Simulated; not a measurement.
**Geometry relaxation, with input and output: LuBi (part 2 of 2)**

The same run, continued: LuBi (P1, 8 atoms in the cell); DFT, PBEsol, plane waves, PAW, no spin polarisation; cutoff 420 eV, 4×4×4 k-mesh, Fermi–Dirac smearing of 0.05 eV. The structure was built on a prototype by a generator.

Geometry of the input (Å; fractional positions):
```
10.4382  0.1655  -0.0212
-2.5379  4.4155  0.0015
-0.0123  -0.0051  6.0738
Lu 0.1677  0.6581  -0.0608
Lu 0.3393  0.3421  0.4448
Bi 0.1644  0.6732  0.4377
Bi 0.3361  0.3300  0.9410
Lu 0.6639  0.6707  -0.0685
Lu 0.8305  0.3388  0.4358
Bi 0.6662  0.6810  0.4291
Bi 0.8330  0.3430  0.9394
```

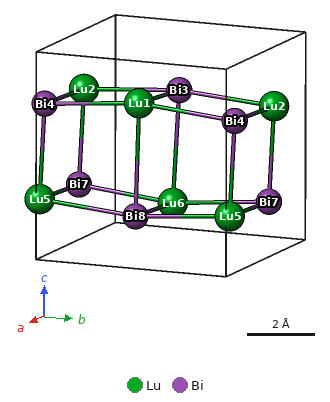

Figure 1. The geometry at step 11 of the log (ball-and-stick view of the reduced cell, seen slightly off an axis; atoms are numbered from 1 in the order of the input).

## Output, continued
```
--- Per-component energies (eV) ---
  E_band       = -339.622625
  E_kinetic    = 2897.017536
  E_local      = -33952.004002  (includes V_loc(G=0)·N_el)
  E_nonlocal   = 4565.510130
  E_hartree    = 13754.676542
  E_xc         = -1467.308806
  E_vxc        = -1608.283950  (∫ρ·V_xc dr)
  E_paw        = -71062.091594  (= ΣΔE_a)
  E_vpaw       = 248.785380  (= ΣTr[D̂ρ^β])
  E_aug_tail   = -0.001703  (compensation charges beyond the density's cutoff)
  E_ewald      = -22160.984372
  E_core_change = 5.127679  (= ΣΔE_core)
  E_smearing   = -0.014490  (= −TS)
  E_closure    = 0.000000  (closes the sum)
  Σ components = -107420.073080   (vs F -107420.073080, Δ=0.00e0)
--- Forces (eV/Å), atoms counted from 1 ---
  atom   1  Lu     0.00007504     0.00011841     0.00001419
  atom   2  Lu     0.00005009    -0.00003349     0.00000378
  atom   3  Bi    -0.00022933    -0.00002639    -0.00001110
  atom   4  Bi    -0.00000285    -0.00003161     0.00004300
  atom   5  Lu     0.00006050    -0.00004809     0.00003292
  atom   6  Lu    -0.00019748    -0.00002100    -0.00004326
  atom   7  Bi     0.00000480    -0.00003453    -0.00004462
  atom   8  Bi     0.00023923     0.00007673     0.00000525
  max |Σ_I F_I| component: 1.67e-7 eV/Å
--- Stress (GPa, compression-positive) ---
       -0.002367       0.001139       0.000026
        0.001139      -0.003608      -0.000026
        0.000026      -0.000026      -0.002302
  P = ⅓ Tr σ = -0.0028 GPa (-0.028 kbar)
--- Relaxed structure (18 steps of the walk, 16 accepted, 2 SCFs on fresh bases) ---
  F+E_penalty+E_count = -107420.07307993 eV   max|allowed force component| = 2.392e-4 eV/Å   (the final SCF, on the basis selected at the relaxed cell)
  cell:  # Å, volume = 229.9675 Å³
    - [8.370279783992846, -2.2383432525286735, -0.00246722817981972]
    - [-3.0660541467804783, 5.304325805970733, -0.00012984096214966288]
    - [0.002173334650263873, 0.0014218331622829219, 6.126615510180404]
  atoms:
    - { symbol: Lu, position: [0.2501233933457404, 0.7545668122369309, -0.06270327395306198] }
    - { symbol: Lu, position: [0.25015042380649205, 0.2545974436875772, 0.4372940337649775] }
    - { symbol: Bi, position: [0.2501819450809219, 0.75462680788169, 0.4372970464802485] }
    - { symbol: Bi, position: [0.2501522948162587, 0.25459751154851895, 0.9372938528259713] }
    - { symbol: Lu, position: [0.7501523792075641, 0.754611120447239, -0.06270271132977752] }
    - { symbol: Lu, position: [0.7501854053515685, 0.2546278021561298, 0.43730105672866015] }
    - { symbol: Bi, position: [0.7501521353964553, 0.7545967682408907, 0.437298367082086] }
    - { symbol: Bi, position: [0.7501251542949993, 0.2545826115010234, 0.9373000633008967] }
```

## Trajectory as extended XYZ (Å, eV, eV/Å), 20 frames, from step=1 to step=20
```
8
Lattice="10.4382 0.1655 -0.0212 -2.5379 4.4155 0.0015 -0.0123 -0.0051 6.0738" Properties=species:S:1:pos:R:3:forces:R:3 step=1 energy=-107417.82377 pressure_GPa=0.57
Lu    0.0808    2.9340   -0.3721   -0.3456   0.0224  -0.0435
Lu    2.6683    1.5643    2.6947   -0.1613   0.0233  -0.1225
Bi    0.0025    2.9974    2.6558   -0.0316  -0.2264   0.0572
Bi    2.6595    1.5081    5.7088    0.1497  -0.0433   0.0630
Lu    5.2290    3.0715   -0.4294   -0.0833   0.0889  -0.0615
Lu    7.8033    1.6310    2.6298    0.2484   0.3133   0.1342
Bi    5.2208    3.1151    2.5935   -0.0600  -0.2220   0.1585
Bi    7.8133    1.6474    5.6888    0.2837   0.0440  -0.1856
8
Lattice="10.5008 0.1210 -0.0013 -2.5731 4.4918 0.0014 -0.0009 0.0013 6.0831" Properties=species:S:1:pos:R:3:forces:R:3 step=2 energy=-107417.81606 pressure_GPa=-0.39 accepted=F
Lu   -0.0100    3.0239   -0.3929    0.3855   0.0932   0.0438
Lu    2.6140    1.5049    2.6454    0.2073   0.0031   0.0277
Bi    0.0047    2.9609    2.6557    0.1676   0.2622  -0.0478
Bi    2.6792    1.5554    5.6931   -0.1065   0.0112  -0.0015
Lu    5.2600    3.1471   -0.3621    0.0331  -0.0779   0.1287
Lu    7.9226    1.6665    2.6642   -0.3740  -0.3082  -0.1730
Bi    5.2207    3.0778    2.7041    0.0365   0.1596  -0.2261
Bi    7.9343    1.6847    5.6738   -0.3497  -0.1431   0.2481
8
Lattice="10.4757 0.1317 -0.0044 -2.5621 4.4652 0.0017 -0.0027 0.0007 6.0751" Properties=species:S:1:pos:R:3:forces:R:3 step=3 energy=-107417.87105 pressure_GPa=-0.06
Lu    0.0336    2.9895   -0.3773   -0.0081  -0.0084  -0.0032
Lu    2.6496    1.5380    2.6659   -0.0044  -0.0074  -0.0157
Bi    0.0148    2.9906    2.6595   -0.0081  -0.0128   0.0027
Bi    2.6714    1.5316    5.7006   -0.0196   0.0053   0.0011
Lu    5.2402    3.1040   -0.3930    0.0091   0.0011   0.0064
Lu    7.8597    1.6479    2.6528    0.0162  -0.0148  -0.0077
Bi    5.2216    3.1014    2.6452    0.0033   0.0242   0.0108
Bi    7.8726    1.6516    5.6887    0.0116   0.0130   0.0055
8
Lattice="10.4332 0.0686 -0.0002 -2.5789 4.4964 0.0000 -0.0002 -0.0001 6.0729" Properties=species:S:1:pos:R:3:forces:R:3 step=4 energy=-107417.87295 pressure_GPa=-0.00
Lu    0.0150    3.0100   -0.3801    0.0031   0.0032  -0.0008
Lu    2.6244    1.5240    2.6567   -0.0036  -0.0034  -0.0014
Bi    0.0073    3.0077    2.6562    0.0064   0.0046   0.0002
Bi    2.6345    1.5215    5.6929   -0.0066  -0.0040  -0.0002
Lu    5.2090    3.0828   -0.3821    0.0038   0.0026   0.0007
Lu    7.8188    1.5960    2.6551   -0.0031  -0.0031  -0.0003
Bi    5.1991    3.0844    2.6545    0.0064   0.0049   0.0011
Bi    7.8259    1.5989    5.6914   -0.0063  -0.0049   0.0006
8
Lattice="10.3501 -0.0664 0.0046 -2.6169 4.5644 -0.0019 0.0028 -0.0010 6.0706" Properties=species:S:1:pos:R:3:forces:R:3 step=5 energy=-107417.87522 pressure_GPa=0.02
Lu   -0.0243    3.0489   -0.3813    0.0277   0.0235   0.0038
Lu    2.5705    1.5043    2.6499   -0.0089  -0.0051   0.0213
Bi   -0.0082    3.0564    2.6551    0.0280   0.0222  -0.0061
Bi    2.5574    1.4943    5.6892   -0.0028  -0.0137  -0.0155
Lu    5.1441    3.0327   -0.3736    0.0071   0.0111  -0.0083
Lu    7.7377    1.4906    2.6553   -0.0401   0.0024   0.0094
Bi    5.1557    3.0492    2.6607    0.0203  -0.0170   0.0000
Bi    7.7260    1.4804    5.6926   -0.0312  -0.0234  -0.0046
8
Lattice="10.0864 -0.4991 0.0108 -2.7393 4.7799 -0.0047 0.0069 -0.0024 6.0657" Properties=species:S:1:pos:R:3:forces:R:3 step=6 energy=-107417.88350 pressure_GPa=-0.18
Lu   -0.1371    3.1813   -0.3859    0.1207   0.0944   0.0141
Lu    2.3856    1.4401    2.6372   -0.0873  -0.0389   0.0648
Bi   -0.0743    3.2097    2.6503    0.1474   0.0802  -0.0135
Bi    2.3217    1.4197    5.6818   -0.0666  -0.0994  -0.0473
Lu    4.9440    2.8800   -0.3614    0.0754   0.0589  -0.0269
Lu    7.4678    1.1360    2.6570   -0.1636  -0.0065   0.0377
Bi    5.0069    2.9117    2.6682    0.1195   0.0087   0.0065
Bi    7.4097    1.1118    5.6974   -0.1454  -0.0974  -0.0355
8
Lattice="9.8135 -0.9166 0.0071 -2.8526 4.9732 -0.0042 0.0053 -0.0026 6.0612" Properties=species:S:1:pos:R:3:forces:R:3 step=7 energy=-107417.91582 pressure_GPa=-0.55
Lu   -0.2346    3.2690   -0.3824    0.2237   0.1901   0.0149
Lu    2.2168    1.3592    2.6325   -0.2170  -0.0819   0.0659
Bi   -0.1151    3.3391    2.6516    0.2648   0.0974  -0.0255
Bi    2.0930    1.3133    5.6744   -0.1515  -0.2024  -0.0376
Lu    4.7279    2.7294   -0.3528    0.1909   0.1315  -0.0353
Lu    7.1776    0.8284    2.6390   -0.2840  -0.0786   0.0589
Bi    4.8400    2.8032    2.6735    0.2303   0.0760  -0.0116
Bi    7.0640    0.7580    5.6802   -0.2572  -0.1320  -0.0297
8
Lattice="9.5256 -1.2981 0.0003 -2.9465 5.1345 -0.0039 0.0019 -0.0041 6.0592" Properties=species:S:1:pos:R:3:forces:R:3 step=8 energy=-107418.01175 pressure_GPa=-0.99
Lu   -0.3055    3.3483   -0.3847    0.3620   0.2868   0.0127
Lu    2.0290    1.2638    2.6335   -0.3464  -0.1394   0.0573
Bi   -0.1607    3.4374    2.6477    0.4191   0.1539  -0.0162
Bi    1.8867    1.2135    5.6728   -0.2847  -0.3135  -0.0376
Lu    4.5227    2.6056   -0.3608    0.3257   0.2095  -0.0367
Lu    6.8756    0.5246    2.6344   -0.4359  -0.1689   0.0674
Bi    4.6551    2.6743    2.6639    0.3664   0.1923   0.0008
Bi    6.7231    0.4513    5.6757   -0.4063  -0.2208  -0.0477
8
Lattice="9.2025 -1.6403 -0.0085 -3.0145 5.2505 -0.0018 -0.0027 -0.0038 6.0610" Properties=species:S:1:pos:R:3:forces:R:3 step=9 energy=-107418.29963 pressure_GPa=-1.42
Lu   -0.3554    3.4026   -0.3859    0.5511   0.3748   0.0173
Lu    1.8151    1.1510    2.6372   -0.4497  -0.2135   0.0374
Bi   -0.1800    3.5087    2.6479    0.5657   0.2350  -0.0199
Bi    1.6829    1.0975    5.6742   -0.4253  -0.3786  -0.0229
Lu    4.3190    2.4889   -0.3669    0.4751   0.2786  -0.0011
Lu    6.5491    0.2566    2.6292   -0.6091  -0.3207   0.0174
Bi    4.4502    2.5452    2.6646    0.4757   0.3275  -0.0448
Bi    6.3618    0.1685    5.6621   -0.5834  -0.3031   0.0166
8
Lattice="8.9485 -1.8617 0.0303 -3.0472 5.2982 -0.0080 0.0203 0.0011 6.1052" Properties=species:S:1:pos:R:3:forces:R:3 step=10 energy=-107418.72921 pressure_GPa=-2.03
Lu   -0.3640    3.4370   -0.3910    0.6821   0.4273   0.0501
Lu    1.6812    1.0549    2.6368   -0.5009  -0.2833   0.1981
Bi   -0.2135    3.4901    2.6725    0.7036   0.3881  -0.0535
Bi    1.5693    1.0211    5.7255   -0.4435  -0.3967  -0.1636
Lu    4.1956    2.4296   -0.3356    0.4927   0.3198  -0.0447
Lu    6.2707    0.0198    2.6796   -0.8026  -0.2169   0.0885
Bi    4.3205    2.4796    2.7115    0.5694   0.1808  -0.0069
Bi    6.1151    0.0103    5.7481   -0.7008  -0.4192  -0.0680
8
Lattice="8.6195 -2.1788 0.0123 -3.1029 5.3943 -0.0065 0.0104 -0.0026 6.0973" Properties=species:S:1:pos:R:3:forces:R:3 step=11 energy=-107419.29201 pressure_GPa=-1.85
Lu   -0.4104    3.4721   -0.3928    0.9079   0.6197   0.0392
Lu    1.4900    0.9755    2.6456   -0.7692  -0.3880   0.1145
Bi   -0.2700    3.5709    2.6633    0.9457   0.3920  -0.0311
Bi    1.3801    0.9309    5.7132   -0.6368  -0.5892  -0.0939
Lu    3.9850    2.2836   -0.3542    0.7274   0.5256  -0.0354
Lu    5.9503   -0.2510    2.6624   -1.0409  -0.3775   0.0865
Bi    4.1049    2.3316    2.6898    0.7750   0.3759  -0.0013
Bi    5.7692   -0.2647    5.7264   -0.9091  -0.5585  -0.0784
8
Lattice="8.2839 -2.3604 -0.0124 -3.0980 5.3831 -0.0027 -0.0034 -0.0053 6.0981" Properties=species:S:1:pos:R:3:forces:R:3 step=12 energy=-107419.86528 pressure_GPa=0.36
Lu   -0.3722    3.4633   -0.3961    0.3296   0.2253   0.0405
Lu    1.2776    0.8692    2.6657   -0.1458  -0.0575  -0.0385
Bi   -0.2497    3.5900    2.6584    0.2915  -0.0631  -0.0330
Bi    1.2073    0.8020    5.7088   -0.0104  -0.1698   0.0454
Lu    3.8363    2.2018   -0.3864    0.1223   0.2317   0.0412
Lu    5.5940   -0.4308    2.6559   -0.4469  -0.0704  -0.0500
Bi    3.9313    2.2281    2.6706    0.0772   0.0725  -0.0723
Bi    5.4035   -0.4562    5.6961   -0.2175  -0.1688   0.0667
8
Lattice="8.3519 -2.1887 -0.0008 -3.0399 5.2584 0.0006 0.0031 0.0029 6.1293" Properties=species:S:1:pos:R:3:forces:R:3 step=13 energy=-107420.02644 pressure_GPa=0.13
Lu   -0.2100    3.3955   -0.3813    0.0129   0.0157  -0.0088
Lu    1.3199    0.7904    2.6801   -0.0156  -0.0114   0.0083
Bi   -0.1854    3.4270    2.6816   -0.0135   0.0032   0.0064
Bi    1.3250    0.7759    5.7465   -0.0307   0.0217  -0.0107
Lu    3.9551    2.3392   -0.3843    0.0348  -0.0102   0.0069
Lu    5.5096   -0.2855    2.6755   -0.0201  -0.0278   0.0101
Bi    3.9692    2.3300    2.6818    0.0156   0.0140  -0.0089
Bi    5.4739   -0.2931    5.7417    0.0165  -0.0051  -0.0032
8
Lattice="8.3561 -2.2014 -0.0024 -3.0465 5.2712 0.0000 0.0022 0.0017 6.1293" Properties=species:S:1:pos:R:3:forces:R:3 step=14 energy=-107420.02859 pressure_GPa=-0.02
Lu   -0.2113    3.4241   -0.3843    0.0033   0.0034  -0.0009
Lu    1.3129    0.7935    2.6789    0.0004  -0.0020   0.0011
Bi   -0.2066    3.4311    2.6802    0.0012  -0.0036  -0.0001
Bi    1.3191    0.7933    5.7437   -0.0048  -0.0020   0.0006
Lu    3.9706    2.3281   -0.3856    0.0014  -0.0011   0.0004
Lu    5.4979   -0.3091    2.6783   -0.0051  -0.0008   0.0006
Bi    3.9701    2.3240    2.6791    0.0020   0.0053  -0.0014
Bi    5.4920   -0.3086    5.7431    0.0018   0.0007  -0.0002
8
Lattice="8.2560 -2.2606 -0.0198 -3.0468 5.2490 0.0039 -0.0078 0.0013 6.1373" Properties=species:S:1:pos:R:3:forces:R:3 step=15 energy=-107419.89320 pressure_GPa=1.67 accepted=F
Lu   -0.1278    3.3670   -0.3711   -0.2552   0.2468  -0.1094
Lu    1.3156    0.7127    2.7032   -0.4524   0.0391  -0.0770
Bi   -0.3136    3.3225    2.6808    0.1280  -0.1212   0.1009
Bi    1.3761    0.7978    5.7527   -0.2928  -0.4491   0.0541
Lu    3.9268    2.2973   -0.4098    0.2245   0.1886  -0.1408
Lu    5.2732   -0.3478    2.6519    0.1637   0.0540   0.2461
Bi    3.7956    2.3010    2.6295    0.4817   0.1391   0.2132
Bi    5.4617   -0.3021    5.7699    0.0025  -0.0973  -0.2871
8
Lattice="8.3548 -2.2016 -0.0027 -3.0462 5.2707 0.0001 0.0020 0.0016 6.1288" Properties=species:S:1:pos:R:3:forces:R:3 step=16 energy=-107420.02865 pressure_GPa=0.00
Lu   -0.2094    3.4253   -0.3846    0.0006   0.0017  -0.0003
Lu    1.3132    0.7917    2.6791    0.0045   0.0004   0.0003
Bi   -0.2077    3.4280    2.6798   -0.0005   0.0003  -0.0004
Bi    1.3179    0.7930    5.7435    0.0009   0.0006   0.0004
Lu    3.9703    2.3274   -0.3861   -0.0036  -0.0034  -0.0004
Lu    5.4935   -0.3093    2.6779   -0.0010   0.0007   0.0001
Bi    3.9689    2.3253    2.6782   -0.0013  -0.0005   0.0001
Bi    5.4927   -0.3081    5.7423    0.0003   0.0002   0.0001
8
Lattice="8.3548 -2.2016 -0.0027 -3.0462 5.2707 0.0001 0.0020 0.0016 6.1288" Properties=species:S:1:pos:R:3:forces:R:3 step=17 energy=-107420.06880 pressure_GPa=0.33
Lu   -0.2094    3.4253   -0.3846    0.0006   0.0017  -0.0002
Lu    1.3132    0.7917    2.6791    0.0045   0.0004   0.0003
Bi   -0.2077    3.4280    2.6798   -0.0005   0.0003  -0.0004
Bi    1.3179    0.7930    5.7435    0.0009   0.0006   0.0004
Lu    3.9703    2.3274   -0.3861   -0.0036  -0.0034  -0.0004
Lu    5.4935   -0.3093    2.6779   -0.0010   0.0007   0.0001
Bi    3.9689    2.3253    2.6782   -0.0013  -0.0005   0.0001
Bi    5.4927   -0.3081    5.7423    0.0003   0.0002   0.0001
8
Lattice="8.3680 -2.2335 -0.0024 -3.0634 5.2999 -0.0001 0.0022 0.0015 6.1274" Properties=species:S:1:pos:R:3:forces:R:3 step=18 energy=-107420.07277 pressure_GPa=0.04
Lu   -0.2189    3.4400   -0.3849   -0.0006  -0.0011   0.0001
Lu    1.3139    0.7912    2.6787    0.0017   0.0002   0.0003
Bi   -0.2166    3.4417    2.6788   -0.0026  -0.0010  -0.0002
Bi    1.3156    0.7917    5.7424    0.0003   0.0018  -0.0001
Lu    3.9655    2.3243   -0.3860   -0.0009  -0.0011   0.0005
Lu    5.4990   -0.3253    2.6777    0.0009   0.0001  -0.0005
Bi    3.9667    2.3243    2.6778   -0.0014   0.0000  -0.0008
Bi    5.4985   -0.3248    5.7413    0.0028   0.0010   0.0006
8
Lattice="8.3703 -2.2383 -0.0025 -3.0661 5.3043 -0.0001 0.0022 0.0014 6.1266" Properties=species:S:1:pos:R:3:forces:R:3 step=19 energy=-107420.07281 pressure_GPa=-0.00
Lu   -0.2201    3.4425   -0.3849    0.0001   0.0001   0.0000
Lu    1.3142    0.7912    2.6785    0.0000   0.0000   0.0000
Bi   -0.2187    3.4434    2.6784   -0.0002   0.0000   0.0000
Bi    1.3153    0.7919    5.7418    0.0000   0.0000   0.0000
Lu    3.9652    2.3235   -0.3861    0.0001   0.0000   0.0000
Lu    5.4995   -0.3279    2.6773   -0.0002   0.0000   0.0000
Bi    3.9663    2.3242    2.6772    0.0000   0.0000   0.0000
Bi    5.5002   -0.3273    5.7406    0.0002   0.0001   0.0000
8
Lattice="8.3703 -2.2383 -0.0025 -3.0661 5.3043 -0.0001 0.0022 0.0014 6.1266" Properties=species:S:1:pos:R:3:forces:R:3 step=20 energy=-107420.07308 pressure_GPa=-0.00
Lu   -0.2201    3.4425   -0.3849    0.0001   0.0001   0.0000
Lu    1.3142    0.7912    2.6785    0.0001   0.0000   0.0000
Bi   -0.2187    3.4434    2.6784   -0.0002   0.0000   0.0000
Bi    1.3153    0.7919    5.7418    0.0000   0.0000   0.0000
Lu    3.9652    2.3235   -0.3861    0.0001   0.0000   0.0000
Lu    5.4995   -0.3279    2.6773   -0.0002   0.0000   0.0000
Bi    3.9663    2.3242    2.6772    0.0000   0.0000   0.0000
Bi    5.5002   -0.3273    5.7406    0.0002   0.0001   0.0000
```

## Summary

| quantity | value |
| --- | --- |
| outcome | converged |
| space group (tolerance 0.01 Å) | P1 (1) → Fm-3m (225) |
| electrons treated | 160 |
| free energy | −107420.0731 eV |
| Fermi energy | 13.171 eV |
| pressure | 0.00 GPa |
| final volume | 229.97 Å³ |
| largest force (length of the vector) at the end | under 0.001 eV/Å |
| final cell | a = 8.664 Å, b = 6.127 Å, c = 6.127 Å, α = 90.00°, β = 90.00°, γ = 135.00° |
| hardware | 2 threads of Arm Neoverse V2, 24 GiB of memory available, shared host |
| wall time | 22 min (CPU time 43 min) |
| peak memory | 1 GiB |

## Notes

Spin–orbit coupling is left out, which matters for Bi.
